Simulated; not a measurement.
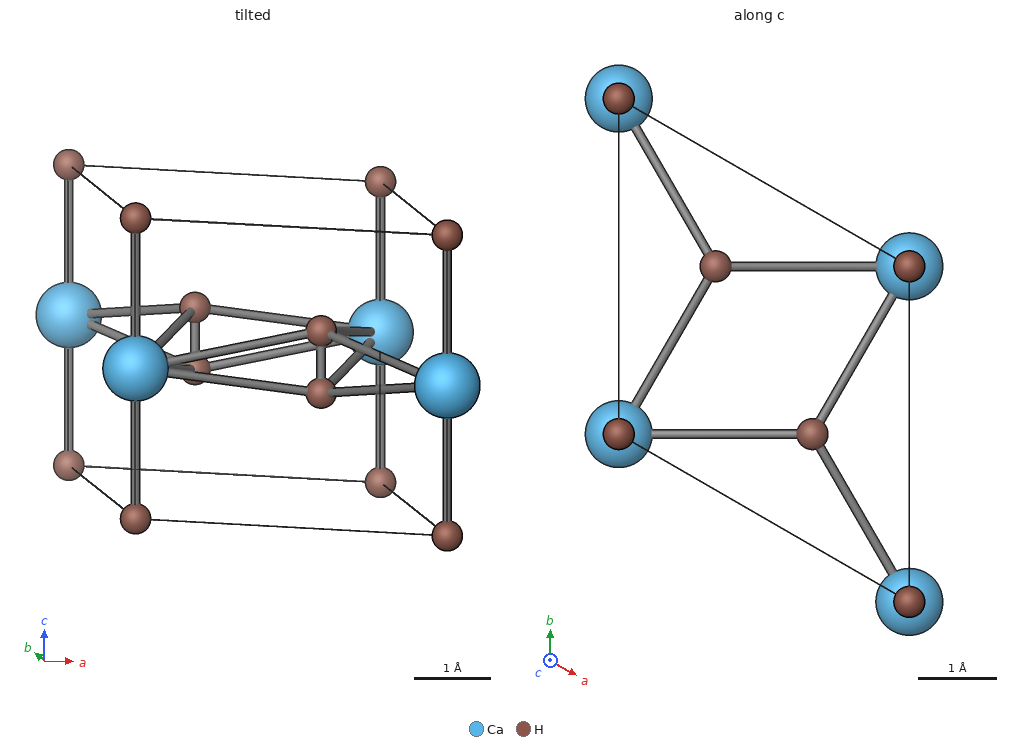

This ball-and-stick model is shown slightly off an axis and along the c axis. The frame is the conventional unit cell; atoms at its boundary are shown with their periodic copies. Cell: a = 4.34 Å, b = 4.34 Å, c = 4.03 Å, α = 90.00°, β = 90.00°, γ = 120.00°.

The model was built from a structure type filled with these elements by a generator (whether the compound takes this form wasn't checked). Earlier steps of the study may have refined or changed the cell and positions. It went into a calculation with the program.

**In words:**

Its composition is CaH5. The structure has P6/mmm (No. 191) symmetry and a primitive hexagonal lattice. With Z = 1, the cell contains 1 Ca, 5 H. The coordination, counted out to bonding distance, is Ca 14 and H 2 to 4 (mean 3.6).

Results below were computed with DFT PBE, scalar-relativistic, plane waves, PAW; the settings were a plane-wave cutoff of 420 eV, a 12×12×10 grid in reciprocal space, Gaussian smearing of 0.1 eV, no spin polarisation.

**What does the calculation say: metal or gapped?**

No gap: in this calculation bands cross the Fermi level.

**Give the Bader charge of each element.**

Ca +1.38 e; H -0.83 to -0.14 e.

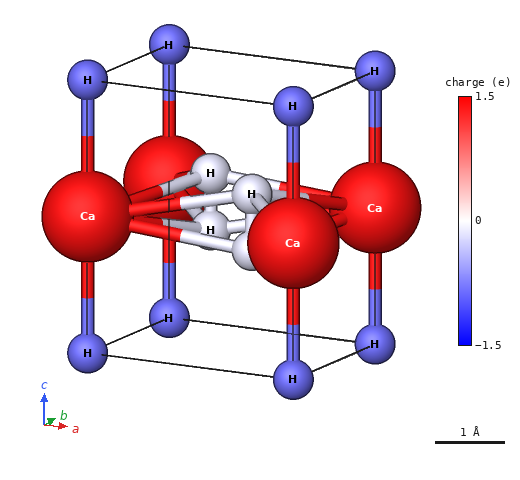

The atoms coloured by those charges. The run's cell of 6 atoms is drawn.

**Is the structure in equilibrium?**

Yes. All forces vanish to within 0.01 eV/Å. The pressure is 0.0 GPa, close to zero.

Timing: the PBE single point behind this (6 atoms in its input) took 51 s (wall time) on one thread of Arm Neoverse V2, with a peak memory of 0.49 GiB. Command: `dft run input.yaml --threads 1 --pin off --max-ram 2048MiB --backend cpu --events-out ev --progress --plain --runs-dir out`. The host was shared, so the time is rough. The program was a development build.
